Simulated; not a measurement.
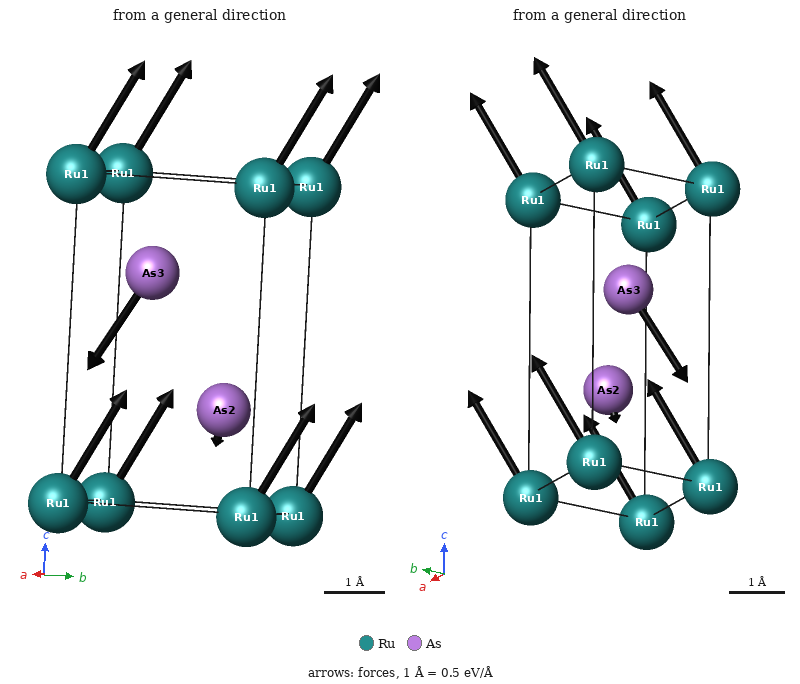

View from two general directions, drawn as a spheres-only model. One cell (the run's own, in a reduced setting) is outlined, and atoms on its boundary appear in each equivalent place. The arrows are the computed forces on the atoms.

System: As₂Ru. The numbers come from DFT PBE, scalar-relativistic, plane waves, PAW, using plane waves up to 420 eV, k-points about 0.19 Å⁻¹ apart, Gaussian smearing of 0.05 eV, no spin polarisation.

Would an optimiser stop at this geometry?

Answer. No. The atoms still feel forces of up to about 0.9 eV/Å, far above a usual threshold of 0.01 to 0.03 eV/Å.

Its origin is a structure type filled with these elements by a generator (whether the compound takes this form wasn't checked). The cell was then strained or its atoms displaced on purpose. It was the input of a calculation with the program.

Cost: the PBE single point behind this (3 atoms in its input) took 19 s of wall time on 2 threads of Arm Neoverse V2, with a peak memory of 0.7 GiB. The host was shared, so the time is rough. The program was a development build.
